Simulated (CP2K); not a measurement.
Run report: Ta, geometry relaxation (part 2 of 3)

The same run, continued: Ta (Pm-3n, 8 atoms in the cell); DFT, PBE, Gaussian and plane waves, basis DZVP-MOLOPT-SR-GTH, GTH potentials (CP2K 2026.2); 5×5×5 k-mesh. The geometry comes from this level: r2SCAN.

Geometry of the input (Å; fractional positions):
```
5.2928  0.0000  0.0000
0.0000  5.2928  0.0000
-0.0000  -0.0000  5.2928
Ta 0.0000  0.0000  -0.0000
Ta 0.5000  0.5000  0.5000
Ta 0.2500  -0.0000  0.5000
Ta 0.7500  0.0000  0.5000
Ta 0.5000  0.7500  -0.0000
Ta 0.5000  0.2500  -0.0000
Ta -0.0000  0.5000  0.7500
Ta -0.0000  0.5000  0.2500
```

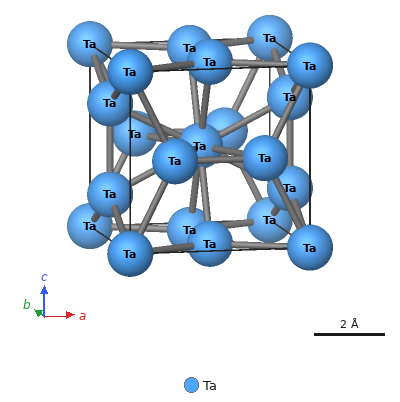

Fig. 1: The starting structure (ball-and-stick view of the cell of the calculation, seen slightly off an axis).

What the program printed, continued
```
 --------------------------
 OPTIMIZATION STEP:      1
 --------------------------

 CELL| Volume [angstrom^3]:                                           148.414973
 CELL| Vector a [angstrom]:       5.295     0.000     0.000   |a| =     5.294512
 CELL| Vector b [angstrom]:       0.000     5.295     0.000   |b| =     5.294512
 CELL| Vector c [angstrom]:       0.000     0.000     5.295   |c| =     5.294512
 CELL| Angle (b,c), alpha [degree]:                                    90.000000
 CELL| Angle (a,c), beta  [degree]:                                    90.000000
 CELL| Angle (a,b), gamma [degree]:                                    90.000000
 CELL| Numerically orthorhombic:                                             YES
 CELL| Periodicity                                                           XYZ

 Extrapolation method: initial_guess

 Number of electrons:                                                        104
 Number of occupied orbitals:                                                 52
 Number of molecular orbitals:                                                66

 Number of orbital functions:                                                208
 Number of independent orbital functions:                                    208

 SCF WAVEFUNCTION OPTIMIZATION

  ------------------------------------------------------------------------------
     1 Broy./Diag. 0.30E+00    3.7     0.46210088      -469.4072659974 -4.69E+02
     2 Broy./Diag. 0.30E+00    4.5     0.13208430      -469.7239257655 -3.17E-01
     3 Broy./Diag. 0.30E+00    4.5     0.15199179      -467.0462943203  2.68E+00
     4 Broy./Diag. 0.30E+00    4.5     0.01640812      -465.7075654381  1.34E+00
     5 Broy./Diag. 0.30E+00    4.5     0.02410594      -465.7938243635 -8.63E-02
     6 Broy./Diag. 0.30E+00    4.5     0.00153996      -465.8712139403 -7.74E-02
     7 Broy./Diag. 0.30E+00    4.5     0.00030566      -465.8658166487  5.40E-03
     8 Broy./Diag. 0.30E+00    4.5     0.00002724      -465.8651924270  6.24E-04
     9 Broy./Diag. 0.30E+00    4.5     0.00007932      -465.8652218220 -2.94E-05
    10 Broy./Diag. 0.30E+00    4.5     0.00000346      -465.8652823777 -6.06E-05
    11 Broy./Diag. 0.30E+00    4.5     0.00000385      -465.8651640247  1.18E-04
    12 Broy./Diag. 0.30E+00    4.5     0.00000240      -465.8650892122  7.48E-05
    13 Broy./Diag. 0.30E+00    4.5     0.00000112      -465.8650637108  2.55E-05
    14 Broy./Diag. 0.30E+00    4.5     0.00000017      -465.8650581897  5.52E-06

  *** SCF run converged in    14 steps ***

  Electronic density on regular grids:       -104.0000000024       -0.0000000024
  Core density on regular grids:              103.9999999886       -0.0000000114
  Total charge density on r-space grids:       -0.0000000139
  Total charge density g-space grids:          -0.0000000139

  Overlap energy of the core charge distribution:               0.00000002606828
  Self energy of the core charge distribution:               -693.44028814233320
  Core Hamiltonian energy:                                    148.33845515136323
  Hartree energy:                                             134.01850911630541
  Exchange-correlation energy:                                -54.78149561229835
  Electronic entropic energy:                                  -0.00023872873447
  Fermi energy:                                                 0.46396440811796

  Total energy:                                              -465.86505818971841
  Total energy (extrapolated to T->0):                       -465.86493882535120

 ENERGY| Total FORCE_EVAL ( QS ) energy [hartree]           -465.865058409124742

 FORCES| Atomic forces [hartree/bohr]
 FORCES|   Atom     x               y               z               |f|
 FORCES|      1  5.74084262E-10 -5.51438303E-10  5.74179699E-10   9.81498482E-10
 FORCES|      2 -5.74179222E-10 -5.51640208E-10 -5.74204214E-10   9.81681810E-10
 FORCES|      3  1.61096400E-09 -3.22007668E-10 -3.46494924E-10   1.67897370E-09
 FORCES|      4 -1.61248483E-09 -3.29728079E-10 -3.37510894E-10   1.68010165E-09
 FORCES|      5 -3.43169155E-10  1.61999319E-09  3.40226947E-10   1.69053168E-09
 FORCES|      6 -3.40496964E-10 -1.60830448E-09  3.42937708E-10   1.67934146E-09
 FORCES|      7  3.37060160E-10 -3.30128340E-10  1.88126599E-12   4.71802725E-10
 FORCES|      8  3.46251817E-10 -3.22106416E-10  2.08772842E-12   4.72913546E-10
 FORCES| Sum    -1.96992912E-12 -2.39536031E-09  3.10331582E-12
 FORCES| Total atomic force                                       2.39536313E-09

 STRESS| Analytical stress tensor [bar]
 STRESS|                        x                   y                   z
 STRESS|      x        7.45577189272E+03   1.19869157479E-04  -6.86276323023E-05
 STRESS|      y        1.19869157479E-04   7.45577189332E+03  -1.18956717142E-04
 STRESS|      z       -6.86276323023E-05  -1.18956717142E-04   7.45577398379E+03
 STRESS| 1/3 Trace                                             7.45577258995E+03
 STRESS| Determinant                                           4.14455549477E+11

 STRESS| Eigenvectors and eigenvalues of the analytical stress tensor [bar]
 STRESS|                        1                   2                   3
 STRESS| Eigenvalues   7.45577177257E+03   7.45577200402E+03   7.45577399325E+03
 STRESS|      x           0.701407093103      0.711854376053     -0.035936569648
 STRESS|      y          -0.712568376589      0.699154045928     -0.058565593556
 STRESS|      z          -0.016564975992      0.066685585826      0.997636524098

 SPGR STRESS| Symmetrized stress tensor [GPa]
 SPGR STRESS|                        x                   y                   z
 SPGR STRESS|      x        7.45577258995E-01   0.00000000000E+00   0.00000000000E+00
 SPGR STRESS|      y        0.00000000000E+00   7.45577258995E-01   0.00000000000E+00
 SPGR STRESS|      z        0.00000000000E+00   0.00000000000E+00   7.45577258995E-01
 SPGR STRESS| 1/3 Trace                                             7.45577258995E-01
 SPGR STRESS| Determinant                                           4.14455549477E-01

 SPGR STRESS| Eigenvectors and eigenvalues of the symmetrized stress tensor [GPa]
 SPGR STRESS|                        1                   2                   3
 SPGR STRESS| Eigenvalues   7.45577258995E-01   7.45577258995E-01   7.45577258995E-01
 SPGR STRESS|      x           1.000000000000      0.000000000000      0.000000000000
 SPGR STRESS|      y           0.000000000000      0.000000000000      1.000000000000
 SPGR STRESS|      z           0.000000000000      1.000000000000      0.000000000000

 OPT| **************************************************************************
 OPT| Step number                                                              1
 OPT| Optimization method                                                   BFGS
 OPT| Total energy [hartree]                                     -465.8650584091
 OPT| Internal pressure [bar]                                    7455.7725899454
 OPT| Effective energy change [hartree]                            -0.0000273948
 OPT| Predicted energy change [hartree]                            -0.0000152593
 OPT| Scaling factor                                                0.0000000000
 OPT| Step size                                                     0.0031894948
 OPT| Trust radius                                                  0.4724315332
 OPT| Decrease in energy                                                     YES
 OPT| Used time [s]                                                       75.529
 OPT|
 OPT| Maximum step size                                             0.0031894948
 OPT| Convergence limit for maximum step size                       0.0030000000
 OPT| Maximum step size is converged                                          NO
 OPT|
 OPT| RMS step size                                                 0.0010086068
 OPT| Convergence limit for RMS step size                           0.0015000000
 OPT| RMS step size is converged                                             YES
 OPT|
 OPT| Maximum gradient                                              0.0025367906
 OPT| Convergence limit for maximum gradient                        0.0003000000
 OPT| Maximum gradient is converged                                           NO
 OPT|
 OPT| RMS gradient                                                  0.0008022036
 OPT| Convergence limit for RMS gradient                            0.0003000000
 OPT| RMS gradient is converged                                               NO
 OPT|
 OPT| Pressure deviation [bar]                                   7455.7725899454
 OPT| Pressure tolerance [bar]                                    300.0000000000
 OPT| Pressure is converged                                                   NO
 OPT| **************************************************************************
 OPT| Estimated peak process memory after this step [MiB]                    740

 --------------------------
 OPTIMIZATION STEP:      2
 --------------------------

 CELL| Volume [angstrom^3]:                                           148.967307
 CELL| Vector a [angstrom]:       5.301     0.000     0.000   |a| =     5.301071
 CELL| Vector b [angstrom]:       0.000     5.301     0.000   |b| =     5.301071
 CELL| Vector c [angstrom]:       0.000     0.000     5.301   |c| =     5.301071
 CELL| Angle (b,c), alpha [degree]:                                    90.000000
 CELL| Angle (a,c), beta  [degree]:                                    90.000000
 CELL| Angle (a,b), gamma [degree]:                                    90.000000
 CELL| Numerically orthorhombic:                                             YES
 CELL| Periodicity                                                           XYZ

 Extrapolation method: initial_guess

 Number of electrons:                                                        104
 Number of occupied orbitals:                                                 52
 Number of molecular orbitals:                                                66

 Number of orbital functions:                                                208
 Number of independent orbital functions:                                    208

 SCF WAVEFUNCTION OPTIMIZATION

  ------------------------------------------------------------------------------
     1 Broy./Diag. 0.30E+00    3.7     0.47816994      -469.3645880987 -4.69E+02
     2 Broy./Diag. 0.30E+00    4.5     0.12891763      -469.7415437045 -3.77E-01
     3 Broy./Diag. 0.30E+00    4.5     0.14811059      -467.0551720438  2.69E+00
     4 Broy./Diag. 0.30E+00    4.5     0.01597045      -465.7087052093  1.35E+00
     5 Broy./Diag. 0.30E+00    4.5     0.02383071      -465.7938149602 -8.51E-02
     6 Broy./Diag. 0.30E+00    4.5     0.00157405      -465.8714533364 -7.76E-02
     7 Broy./Diag. 0.30E+00    4.5     0.00030819      -465.8658631858  5.59E-03
     8 Broy./Diag. 0.30E+00    4.5     0.00002860      -465.8652452230  6.18E-04
     9 Broy./Diag. 0.30E+00    4.5     0.00007936      -465.8652849008 -3.97E-05
    10 Broy./Diag. 0.30E+00    4.5     0.00000460      -465.8653485484 -6.36E-05
    11 Broy./Diag. 0.30E+00    4.5     0.00000386      -465.8652233104  1.25E-04
    12 Broy./Diag. 0.30E+00    4.5     0.00000233      -465.8651457616  7.75E-05
    13 Broy./Diag. 0.30E+00    4.5     0.00000166      -465.8651135873  3.22E-05
    14 Broy./Diag. 0.30E+00    4.5     0.00000019      -465.8651054431  8.14E-06

  *** SCF run converged in    14 steps ***

  Electronic density on regular grids:       -104.0000000019       -0.0000000019
  Core density on regular grids:              103.9999999881       -0.0000000119
  Total charge density on r-space grids:       -0.0000000138
  Total charge density g-space grids:          -0.0000000138

  Overlap energy of the core charge distribution:               0.00000002469951
  Self energy of the core charge distribution:               -693.44028814233320
  Core Hamiltonian energy:                                    148.28467418069536
  Hartree energy:                                             134.05424210814189
  Exchange-correlation energy:                                -54.76350923974678
  Electronic entropic energy:                                  -0.00022437439696
  Fermi energy:                                                 0.46194631359196

  Total energy:                                              -465.86510544306384
  Total energy (extrapolated to T->0):                       -465.86499325586539

 ENERGY| Total FORCE_EVAL ( QS ) energy [hartree]           -465.865105771948095

 FORCES| Atomic forces [hartree/bohr]
 FORCES|   Atom     x               y               z               |f|
 FORCES|      1  2.25626878E-10 -1.60882333E-09  2.16942789E-09   2.71028363E-09
 FORCES|      2  5.14649360E-10 -2.09709112E-10  7.10127597E-10   9.01733375E-10
 FORCES|      3 -1.55953000E-09  1.24596584E-10 -8.06251140E-10   1.76002814E-09
 FORCES|      4  1.36992219E-09  1.19156551E-10 -8.00127052E-10   1.59093947E-09
 FORCES|      5 -8.08503700E-10 -1.36391756E-09  1.40938447E-10   1.59179553E-09
 FORCES|      6 -8.06349598E-10  1.56079376E-09  1.43181677E-10   1.76260541E-09
 FORCES|      7  5.29002677E-10 -5.25561013E-10 -7.74170493E-10   1.07489449E-09
 FORCES|      8  5.35387008E-10 -5.19812827E-10 -7.74015109E-10   1.07514837E-09
 FORCES| Sum     2.04812738E-13 -2.42327695E-09  9.11181534E-12
 FORCES| Total atomic force                                       2.42329409E-09

 STRESS| Analytical stress tensor [bar]
 STRESS|                        x                   y                   z
 STRESS|      x        3.82121561318E+01   1.26630447918E-04  -6.01521764828E-05
 STRESS|      y        1.26630447918E-04   3.82121564645E+01  -1.25796405444E-04
 STRESS|      z       -6.01521764828E-05  -1.25796405444E-04   3.82583986434E+01
 STRESS| 1/3 Trace                                             3.82275704132E+01
 STRESS| Determinant                                           5.58637234388E+04

 STRESS| Eigenvectors and eigenvalues of the analytical stress tensor [bar]
 STRESS|                        1                   2                   3
 STRESS| Eigenvalues   3.82120296212E+01   3.82122825537E+01   3.82583990647E+01
 STRESS|      x           0.707203533255      0.707008805504     -0.001308239555
 STRESS|      y          -0.707009307747      0.707198995317     -0.002723927578
 STRESS|      z          -0.001000655084      0.002851308749      0.999995434353

 SPGR STRESS| Symmetrized stress tensor [GPa]
 SPGR STRESS|                        x                   y                   z
 SPGR STRESS|      x        3.82275704132E-03  -6.18908938981E-26  -6.18908938981E-26
 SPGR STRESS|      y       -6.18908938981E-26   3.82275704132E-03  -6.18908938981E-26
 SPGR STRESS|      z       -6.18908938981E-26  -6.18908938981E-26   3.82275704132E-03
 SPGR STRESS| 1/3 Trace                                             3.82275704132E-03
 SPGR STRESS| Determinant                                           5.58637506809E-08

 SPGR STRESS| Eigenvectors and eigenvalues of the symmetrized stress tensor [GPa]
 SPGR STRESS|                        1                   2                   3
 SPGR STRESS| Eigenvalues   3.82275704132E-03   3.82275704132E-03   3.82275704132E-03
 SPGR STRESS|      x           0.000000000000      1.000000000000      0.000000000000
 SPGR STRESS|      y           0.000000000000      0.000000000000      1.000000000000
 SPGR STRESS|      z           1.000000000000      0.000000000000      0.000000000000
```

Cost: the PBE relaxation behind this (8 atoms in its input) took 6.1 min (wall time) on 2 threads of Arm Neoverse V2. Launch command: `cp2k.psmp -i run.inp`. The host was shared with other jobs.
